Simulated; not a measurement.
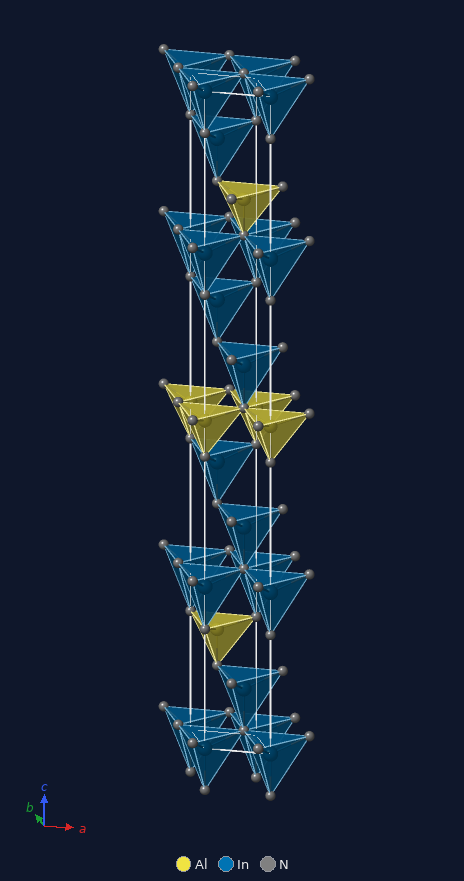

The crystal in a polyhedral representation, seen slightly off an axis. Thin lines show the conventional unit cell, with boundary atoms drawn in all their periodic places. Some atoms of the next cells are drawn as well.

AlIn3N4, space group R3m (No. 160), a = 3.42 Å, b = 3.42 Å, c = 33.84 Å, α = 90.00°, β = 90.00°, γ = 120.00°.

Theory: difference of finished runs, DFT, r2SCAN, plane waves, PAW. Numerical settings: a 500 eV plane-wave basis.

### What is the electronic character?

A semiconductor at this level, with a gap of 0.43 eV.

The structure comes from a structure type filled with these elements by a generator (whether the compound takes this form wasn't checked). Earlier steps of the study, as a rule a relaxation of our own, may have changed the cell and positions, so they can lie some per cent off the listed ones. A calculation with the program used it as input.
